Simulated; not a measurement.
System: TlI₃.

Computed with an electronic-structure code: a formula put on the sites of a structure type, uncorrected energy per atom over the elements' standard states (H N O F Cl as gases), plane-wave PAW DFT, cell and atoms relaxed at 0 K and 0 GPa, spin start parallel or as listed, metals to 4 meV/atom. Level: PBE, no spin polarisation.

- wave cutoff: 420 eV

The names give the starting types; a cell can relax into another structure.

Describe the result: the formation energy of each starting structure type. The cases: BiF3 (D0_3); Cu3Pd type; ReO3 type.

The lowest are Cu3Pd type and ReO3 type, which are equal within what the calculation resolves; BiF3 (D0_3) is 0.080 eV/atom higher. In rising order: Cu3Pd type (−0.081), ReO3 type (−0.080), BiF3 (D0_3) (−0.001), in eV/atom. The volume per atom, in Å³, is 38.40 for BiF3 (D0_3), 37.94 for Cu3Pd type and 57.34 for ReO3 type. The final space group number is 225 for BiF3 (D0_3), 123 for Cu3Pd type and 221 for ReO3 type.

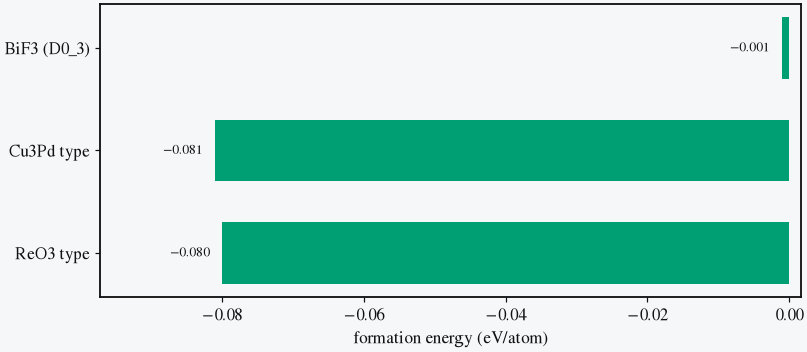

Run times: 3 timed runs behind this (PBE cell relaxation; inputs of 4 atoms) needed 38 s to 2.8 min of wall time each, on one thread of Arm Neoverse V2. The hosts were shared, so the times are rough. The program was a development build.
